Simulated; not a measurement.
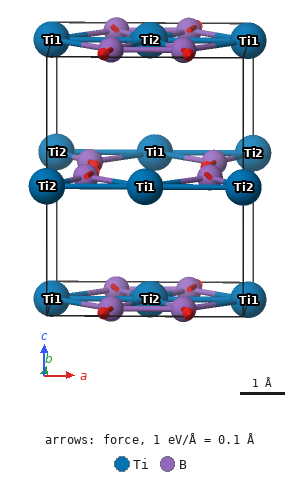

Starting geometry of a crystal of TiB2 (a generated structure, set up in Immm) (coarse preliminary run) with the computed forces as red arrows. Style: ball-and-stick. Shown: the conventional cell (2 times the calculation's cell), from a free direction. Lengths and directions refer to the drawn axes.

All numbers below come from DFT PBE, scalar-relativistic, plane waves, PAW.

Input
```yaml
crystal:
  lattice:
    - [-2.24030711, 2.6340955, 2.98447998]
    - [2.24030711, -2.6340955, 2.98447998]
    - [2.24030711, 2.6340955, -2.98447998]
  atoms:
    - { symbol: Ti, position: [0.5, 0.0, 0.5] }
    - { symbol: Ti, position: [0.5, 0.5, 0.0] }
    - { symbol: B, position: [0.78425656, 0.68444801, 0.46870457] }
    - { symbol: B, position: [0.21574344, 0.31555199, 0.53129543] }
    - { symbol: B, position: [0.21574344, 0.68444801, 0.90019146] }
    - { symbol: B, position: [0.78425656, 0.31555199, 0.09980854] }
basis:
  ecutwfc: 420
kpoints:
  mp_grid: { grid: [6, 6, 6] }
hamiltonian:
  xc: pbe
scf:
  occupations: { method: gaussian, width: 0.1 }
  lower_state_search: "off"
output:
  forces: true
  stress: true
  eigenvalues: true
relax:
  adjacent_minimum: "off"
  f_tol: 0.04
  max_steps: 70
  cell: { stress_tol: 0.4 }
```

Command:
```bash
dft run input.yaml --threads 1 --pin off --max-ram 2560MiB --backend cpu --events-out ev --progress --plain --runs-dir out
```

Q: What follows when this structure is relaxed?

A: It isn't relaxed: the largest force vector, on B atoms, is 9.57 eV/Å. The final displacements follow the starting forces only in part (cosine between the two patterns 0.68). After 17 accepted moves (19 points after the start) the energy has fallen by 21.641 eV per cell of the calculation. The largest force component goes from 9.4 to 0.0044 eV/Å. Pressure: 54.46 GPa at the start and 0.01 GPa at the end. At 2 points the geometry stayed and the basis and grid were re-selected for the new cell (energy shift of 0.482 eV per cell of the calculation at most each time). The largest moves relative to the cell, 0.49 Å, are those of B3, B4, B5 and B6. B5 goes along [3 −2 0]. Ti stays in place. The drawn cell changes as follows: a 4.481 → 6.438 Å (+43.7 %), b 5.268 → 5.251 Å (−0.3 %), c 5.969 → 3.037 Å (−49.1 %); the volume changes by −27.1 %. Some distances before and after: Ti1–Ti1 5.969 → 3.037 Å, B3–B6 1.653 → 3.219 Å, B3–B4 3.063 → 1.753 Å, Ti2–B3 3.493 → 2.380 Å. New near contacts form: B3–B4 (3.06 → 1.75 Å), B5–B6 (3.06 → 1.75 Å), Ti1–B3 (3.30 → 2.38 Å), Ti1–B4 (3.30 → 2.38 Å). Near contacts open: B3–B6 (1.65 → 3.22 Å), B4–B5 (1.65 → 3.22 Å), Ti1–Ti2 (2.24 → 3.22 Å). Among the angles between lasting bonds that change: B3–Ti2–B6 57.8° → 85.2°, B3–Ti2–B5 122.2° → 94.8°, Ti1–B5–Ti2 72.2° → 85.2°. The space group (tolerance 0.01 Å) goes from Immm (No. 71) to P6/mmm (No. 191). The run took 110 s on 1 thread of Intel(R) Xeon(R) Processor @ 2.70GHz, on a shared host, peak memory 0.41 GiB.
